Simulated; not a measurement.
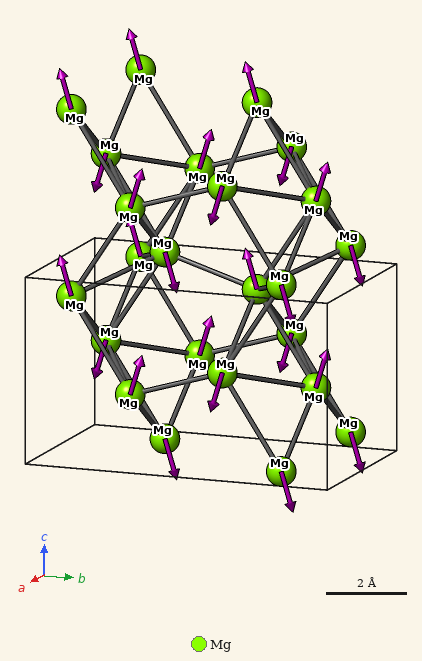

This is a relaxation of crystalline Mg (built on the alpha-gallium_64 type) (coarse preliminary run). The starting structure is drawn; purple arrows show the displacements (the part carried along by the change of the cell is left out), 3 times their true length.

A ball-and-stick model of the conventional cell (2 times the calculation's cell), repeated 1 × 1 × 2 with one cell outlined, seen slightly off an axis. Lengths and directions refer to the drawn axes.

Case: alpha-gallium type (Cmce, No. 64).

Theory: DFT PBEsol, scalar-relativistic, plane waves, PAW. Set-up: plane-wave cutoff 420 eV; k-point mesh 4 × 4 × 4; occupations gaussian; smearing width 0.1 eV; no spin polarisation; cell and atoms relaxed; force threshold 0.04 eV/Å; at most 70 steps.

### What did the optimiser do to the structure, and how much energy did it gain?

The largest moves relative to the cell, 0.37 Å, are those of Mg atoms. The volume changes by +6.4 %, with a 4.809 → 4.287 Å (−10.9 %), b 8.151 → 10.518 Å (+29.0 %), c 4.816 → 4.454 Å (−7.5 %). Some distances before and after: Mg–Mg 3.974 → 3.090 Å, Mg–Mg 2.599 → 2.992 Å, Mg–Mg 2.885 → 3.178 Å, Mg–Mg 2.917 → 3.091 Å. The space group (tolerance 0.01 Å) goes from Cmce (No. 64) to Fmmm (No. 69). Over 10 accepted moves (14 points after the start) the energy falls by 340 meV per atom. The largest force component goes from 0.53 to 0.016 eV/Å. The pressure goes from 6.93 to −0.05 GPa. The line search rejected the trial steps at points 7, 9 of the run, counted from 0. The SCF was repeated twice at an unchanged geometry on a basis and grid sized afresh for the cell, which shifted the energy by 9.0 meV per atom at most.

Timing: the PBEsol cell relaxation behind this (4 atoms in its input) took 40 s of wall time on one thread (processor not recorded). The program was a development build.
